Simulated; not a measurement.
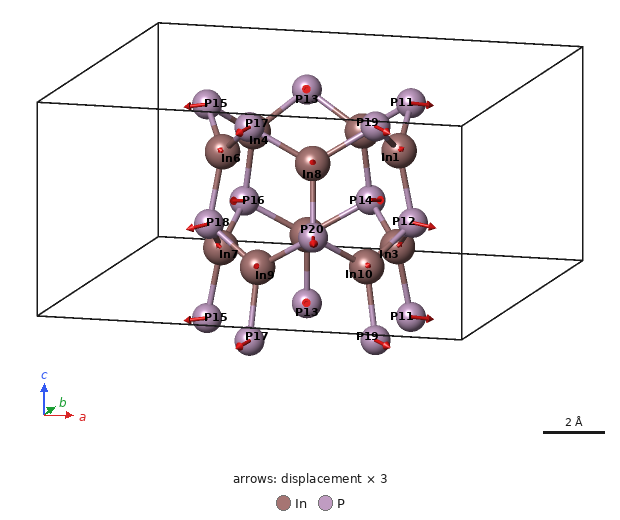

This is a relaxation of a wire of composition InP. The starting structure is drawn; red arrows show the displacements (the part carried along by the change of the cell is left out), 3 times their true length.

Style: ball-and-stick. Shown: the cell of the calculation, with the vacuum cut short, slightly off an axis.

Case: (5,0) tube.

Theory: DFT PBEsol, scalar-relativistic, plane waves, PAW. Settings: plane-wave cutoff 420 eV; k-point mesh 1 × 1 × 7; occupations gaussian; smearing width 0.05 eV; no spin polarisation; cell relaxed at fixed a, b, alpha, beta, gamma; force threshold 0.02 eV/Å; at most 45 steps.

Atoms of which element are displaced furthest, and by how much?

Phosphorus: up to 0.28 Å, against 0.08 Å for indium.

Describe the change and its energy.

The energy falls by 1.216 eV per cell of the calculation in 3 accepted moves (4 points after the start). The largest force component goes from 0.96 to 0.0049 eV/Å. At 1 point the geometry stayed and the basis and grid were re-selected for the new cell (energy shift of 4.4 meV per cell of the calculation at most each time). The largest moves relative to the layer's centre, 0.28 Å, are those of P atoms. Largest moves by element: P 0.28 Å, In 0.08 Å. Along the periodic axis the drawn cell goes c 7.226 → 6.905 Å (−4.4 %). Near-neighbour distances that change, for instance: In–P 2.422 → 2.488 Å, In–P 2.455 → 2.491 Å. Bond angles that change, for instance: P–In–P 119.4° → 129.6°, In–P–In 113.8° → 105.4°, P–In–P 120.3° → 114.4°. The run took 2.9 min on 4 threads of Intel(R) Xeon(R) Platinum 8259CL CPU @ 2.50GHz (Skylake/Cascade Lake) (shared host), peak memory 3.4 GiB.
